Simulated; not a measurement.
**Run report: SiO₂, band-structure calculation**

- system: SiO₂ (P-3m1, 3 atoms in the cell)
- method: DFT, r2SCAN+rVV10, plane waves, PAW, no spin polarisation

The structure was built on a prototype by a generator. The geometry comes from this level: r2scan-rvv10. Figures and captions count atoms from 1; the log counts them from 0 in places.

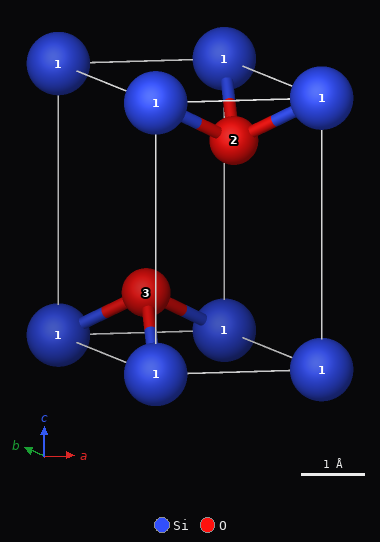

**Figure 1.** The structure as given in the input (ball-and-stick view of the cell of the calculation, seen at an oblique angle; atoms are numbered from 1 in the order of the input). An atom can appear more than once, as a periodic image. Near neighbours in the periodic cell (some may lie outside the picture): Si has 6 O at 1.79 Å; O has 3 Si at 1.79 Å.

Results in brief

| quantity | value |
| --- | --- |
| outcome | converged |
| space group (tolerance 0.01 Å) | P-3m1 (164) |
| electrons treated | 16 |
| free energy | −1778.1156 eV |
| Fermi energy | 9.609 eV |
| gap on the k-point mesh | 7.22 eV |
| pressure | 0.00 GPa |
| largest force (length of the vector) | under 0.001 eV/Å |
| hardware | 2 threads of Arm Neoverse V1, 24 GiB of memory available, shared host |
| wall time | 4.7 s (CPU time 9.2 s) |
| peak memory | 0.43 GiB |

The input
```yaml
crystal:
  lattice:
    - [2.6702804455, -2.6e-09, 0.0]
    - [-1.3351402205, 2.3125307023, 0.0]
    - [0.0, 0.0, 4.5434558178]
  atoms:
    - { symbol: Si, position: [0.0, 0.0, 0.0] }
    - { symbol: O, position: [0.6666666667, 0.3333333333, 0.8012945657] }
    - { symbol: O, position: [0.3333333333, 0.6666666667, 0.1987054343] }
kpoints:
  mp_grid: { grid: [12, 12, 6] }
  band_path:
    path:
      - [0.0, 0.0, 0.0]
      - [0.5, 0.0, 0.0]
      - [0.3333333333, 0.3333333333, 0.0]
      - [0.0, 0.0, 0.5]
      - [0.5, 0.0, 0.5]
      - [0.3333333333, 0.3333333333, 0.5]
    npoints: 1
hamiltonian:
  xc: r2scan
  dispersion: rvv10
scf:
  occupations: { method: fermi_dirac, width: 0.03 }
  n_extra_bands: 4
output:
  forces: true
  stress: true
  eigenvalues: true
```

Launch command:
```bash
dft run input.yaml --threads 2 --pin off --max-ram 2211MiB --backend cpu --events-out ev --progress --plain --runs-dir out
```

What the program printed
```
scf.n_extra_bands = 4 over 8 filled bands (N_el = 16.0): the run solves 12 bands
Engine: dft, aarch64-unknown-linux-gnu
Pseudopotentials: kind: paw
Pseudopotential: Si, paw, valence charge 4, recommended cutoff 500 eV (meta_gga), Si.paw
Pseudopotential: O, paw, valence charge 6, recommended cutoff 500 eV (meta_gga), O.paw
Functional definition: r2SCAN+rVV10
  parameter k0 = 0.174
  parameter k1 = 0.065
  parameter a1 = 4.9479
  exchange = r2scan_x(k0 = k0, k1 = k1, a1 = a1)
  correlation = r2scan_c + rvv10(11.95, 0.0093)
Crystal: 3 atoms, lattice volume = 28.056 Å³
Basis set: ecut = 500 eV, 713 PW (Γ), exchange–correlation on 96×96×160 points (64 copies of the dense FFT grid, shifted against one another)
Bands: 12, of which v1, the nominal top of the filled ones, is band 8 counted from 1 (7 counted from 0)
Symmetry: 12 space group operations
Space group: P-3m1 (ITA 164), of the structure as read, at distance tolerance 3.0e-5 Å
k-points: 100 of 864
Non-local potential: Si, projectors of the file, l = 0: 2, l = 1: 2, l = 2: 2
Non-local potential: O, projectors of the file, l = 0: 2, l = 1: 2, l = 2: 1
PAW form: soft (Blöchl's): semilocal exchange-correlation on the pseudo side does not see the compensation charge
rVV10 density: all electrons in the spheres
PAW frozen core: Si, regenerated for the run's functional (the file was generated under x = pbe(κ = 0.804, μ = 0.2195149727645171), c = pbe(β = 0.06672455060314922))
PAW frozen core: O, regenerated for the run's functional (the file was generated under x = pbe(κ = 0.804, μ = 0.2195149727645171), c = pbe(β = 0.06672455060314922))
PAW one-centre angular grid: Si, 302 points (default); XC on 160 Gauss nodes
PAW one-centre angular grid: O, 302 points (default); XC on 160 Gauss nodes
Initial density: superposition of atomic densities (neutral atoms: chi_scale 0, normalization atom), corrected by the library's trained network
Initial wavefunctions: pseudopotential atomic-orbital guess
Functional: x = r2scan, c = r2scan + rvv10(b = 11.95, C = 0.0093); τ floored in thin density (d = 2e-4 eV/Å³)
SCF iter   1: F=—  HF=-1777.968203 eV  |F-HF|=—  |Δ(HF+E_count)|=         —  Δρ=8.28e-3  dr2=2.91e-2  dr2_τ=2.57e-1  ethr=1.77e-3  ⟨swp⟩=6.8  Hψ=9207  notcnv=0
preconditioner: auto → none  [insulator: Δε(μ)=7.153 eV  Ē_g=20.385 eV  σ=0.030 eV  W_gap=1.00  n_scr=2 (ndim 8)  ℏωp=28.0 eV  f_vac=0.079  D(μ)=0.00/eV (n_scr^D=0)  ε∞_Penn≈2.9]
SCF iter   2: F=—  HF=-1778.115628 eV  |F-HF|=—  |Δ(HF+E_count)|=   1.47e-1  Δρ=5.30e-3  dr2=3.15e-3  dr2_τ=6.19e-4  ethr=1.82e-4  ⟨swp⟩=3.0  Hψ=3577  notcnv=0
SCF iter   3: F=—  HF=-1778.115627 eV  |F-HF|=—  |Δ(HF+E_count)|=   8.43e-7  Δρ=1.66e-3  dr2=3.58e-4  dr2_τ=4.69e-5  ethr=1.97e-5  ⟨swp⟩=3.0  Hψ=2398  notcnv=0
SCF iter   4: F=—  HF=-1778.115600 eV  |F-HF|=—  |Δ(HF+E_count)|=   2.75e-5  Δρ=4.19e-4  dr2=2.76e-5  dr2_τ=4.39e-6  ethr=2.24e-6  ⟨swp⟩=2.9  Hψ=2188  notcnv=0
SCF iter   5: F=—  HF=-1778.115591 eV  |F-HF|=—  |Δ(HF+E_count)|=   9.01e-6  Δρ=9.74e-5  dr2=1.10e-6  dr2_τ=1.93e-7  ethr=1.72e-7  ⟨swp⟩=2.3  Hψ=1872  notcnv=0
SCF iter   6: F=—  HF=-1778.115591 eV  |F-HF|=—  |Δ(HF+E_count)|=   4.23e-7  Δρ=2.58e-5  dr2=1.34e-7  dr2_τ=7.88e-9  ethr=6.25e-10  ⟨swp⟩=7.2  Hψ=6809  notcnv=0
SCF iter   7: F=-1778.115591 eV  HF=-1778.115591 eV  |F-HF|=3.18e-11  |Δ(HF+E_count)|=   1.93e-8  Δρ=4.88e-6  dr2=3.98e-9  dr2_τ=2.32e-10  ethr=6.25e-10  ⟨swp⟩=5.3  Hψ=4867  notcnv=0
SCF 1 converged in 7 iterations: F = -1778.115591 eV  dr2 = 3.98e-9
  greatest PAW one-centre occupation: 0.873 electrons in one spin orbital (limit 2), on the O atom at site 2 (counted from 0), in its partial waves of l = 0
```

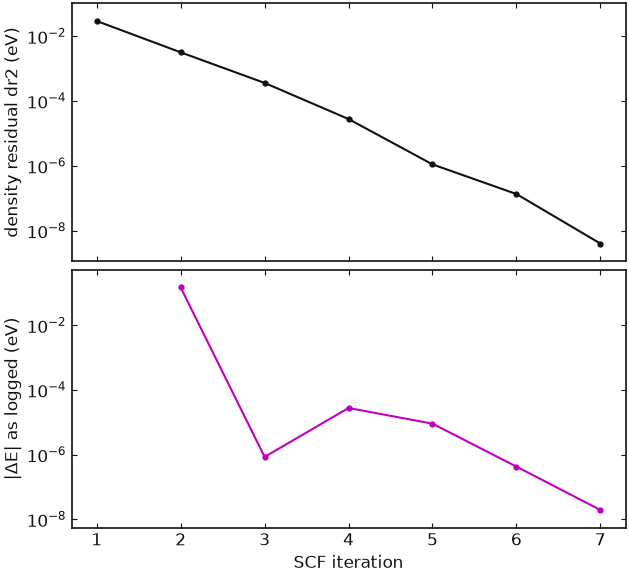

**Figure 2.** Convergence of the self-consistent field: density residual dr2 and size of the energy change against the SCF iteration. The residual falls at every step.

```
NSCF: frozen V_eff on 6 k-points
SCF converged after 7 iterations
Free energy (F): -1778.115591 eV
Harris-Foulkes:  -1778.115591 eV  (|F-HF|=3.18e-11)
Internal energy: -1778.115591 eV  (E = F + TS)
E sigma→0 (E₀):  -1778.115591 eV
Fermi energy:    9.608913 eV
--- Per-component energies (eV) ---
  E_band       = -28.268765
  E_kinetic    = 408.676154
  E_local      = -849.066921  (includes V_loc(G=0)·N_el)
  E_nonlocal   = 115.813160
  E_hartree    = 312.590899
  E_xc         = -201.085276
  E_vxc        = -267.132875  (∫ρ·V_xc dr)
  E_paw        = -840.672449  (= ΣΔE_a)
  E_vpaw       = -78.122845  (= ΣTr[D̂ρ^β])
  E_aug_tail   = 0.001551  (compensation charges beyond the density's cutoff)
  E_vtau       = 16.382468  (kinetic-family band-sum trace: ∫τ·v_τ [+ j·A + Jᵃ·Aᵃ] dr)
  E_ewald      = -724.232396
  E_core_change = -0.140315  (= ΣΔE_core)
  E_smearing   = -0.000000  (= −TS)
  E_closure    = -0.000000  (closes the sum)
  Σ components = -1778.115591   (vs F -1778.115591, Δ=0.00e0)
--- Forces (eV/Å), atoms counted from 1 ---
  atom   1  Si     0.00000000     0.00000000     0.00000000
  atom   2  O      0.00000000     0.00000000     0.00005033
  atom   3  O     -0.00000000    -0.00000000    -0.00005033
  max |Σ_I F_I| component: 1.85e-17 eV/Å
--- Stress (GPa, compression-positive) ---
       -0.001956       0.000000      -0.000000
        0.000000      -0.001956       0.000000
       -0.000000       0.000000      -0.001127
  P = ⅓ Tr σ = -0.0017 GPa (-0.017 kbar)
--- Band table (eV; the first three rows and the last of 100) ---
  k-point 0: bands = ["-16.7659", "-12.7300", "0.3162", "3.4628", "3.4628", "4.6892", "4.6892", "5.6883", "13.1759", "15.2784", "20.5847", "20.5847"]
  k-point 1: bands = ["-16.7476", "-12.7760", "0.5350", "3.4688", "3.4688", "4.6835", "4.6835", "5.3698", "13.4369", "15.2852", "20.4550", "20.5657"]
  k-point 2: bands = ["-16.7100", "-12.8679", "1.0592", "3.4809", "3.4809", "4.6678", "4.6719", "4.6719", "13.9907", "15.2807", "19.8472", "20.5286"]
  k-point 99: bands = ["-13.0316", "-13.0316", "-2.2668", "-0.3323", "-0.3323", "1.3998", "5.0964", "5.0964", "17.8831", "20.2848", "20.9249", "20.9249"]
```

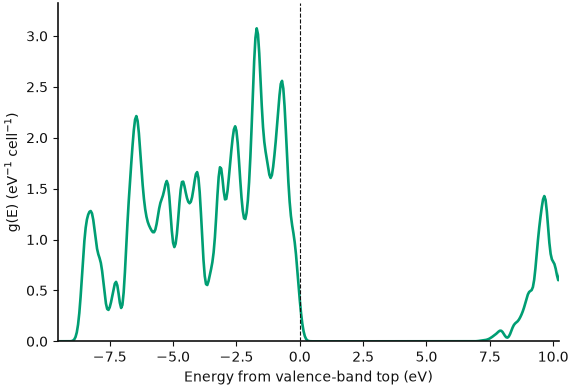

**Figure 3.** Density of states (the curve is built from the levels of the k mesh with Gaussians 0.3 eV wide, which also blur the band edges), with energies from the valence-band top. There is a gap of 7.22 eV on the k-point mesh. Small ripples come from the finite k-point mesh.
